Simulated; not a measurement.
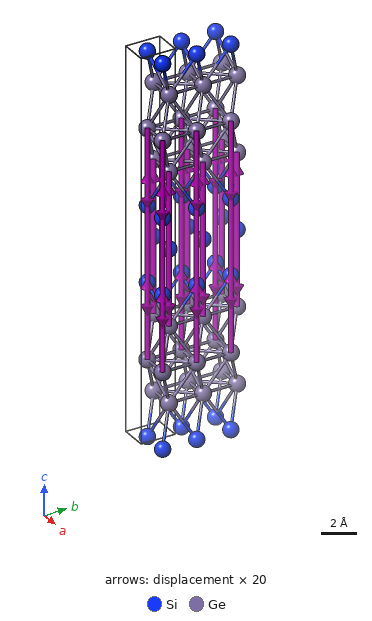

This is a relaxation of a crystal of Si2Ge3 (a generated structure, set up in P-6m2) (coarse preliminary run). The starting structure is drawn; purple arrows show the displacements (the part carried along by the change of the cell is left out), 20 times their true length.

The picture is a ball-and-stick view of the cell of the calculation, repeated 2 × 3 × 1 with one cell outlined, seen slightly off an axis.

Computed with an electronic-structure code, DFT PBE, scalar-relativistic, plane waves, PAW. Set-up: plane-wave cutoff 420 eV; k-point mesh 6 × 6 × 1; occupations gaussian; smearing width 0.1 eV; no spin polarisation; cell and atoms relaxed; force threshold 0.04 eV/Å; at most 70 steps.

> Describe the change and its energy.

The largest moves relative to the cell, 0.44 Å, are those of Ge atoms. Largest moves by element: Ge 0.44 Å, Si 0.34 Å. The drawn cell changes as follows: a = b 2.955 → 3.012 Å (+2.0 %), c 23.342 → 22.263 Å (−4.6 %); the volume changes by −0.9 %. Some distances before and after: Si–Si 2.891 → 2.567 Å, Ge–Ge 2.891 → 3.040 Å, Ge–Si 2.891 → 2.747 Å, Ge–Ge 2.891 → 2.975 Å. Bond angles that change, for instance: Si–Ge–Si 61.5° → 66.5°, Ge–Si–Ge 61.5° → 66.5°, Ge–Si–Ge 107.7° → 103.6°. The space group stays P-6m2 (No. 187). The energy falls by 72.1 meV per atom in 4 accepted moves (6 points after the start). The largest force component goes from 0.45 to 0.02 eV/Å. Pressure: −1.28 GPa at the start and 0.21 GPa at the end. The line search rejected the trial step at point 3 of the run, counted from 0. At 1 point the geometry stayed and the basis and grid were re-selected for the new cell (energy shift of less than 0.05 meV per atom at most each time).

The PBE cell relaxation behind this (10 atoms in its input) needed 59 s of wall time on one thread of Intel Xeon at 2.7 GHz, with a peak memory of 0.45 GiB. Launch command: `dft run input.yaml --threads 1 --pin off --max-ram 2560MiB --backend cpu --events-out ev --progress --plain --runs-dir out`. The host was shared, so the time is rough. The program was a development build.
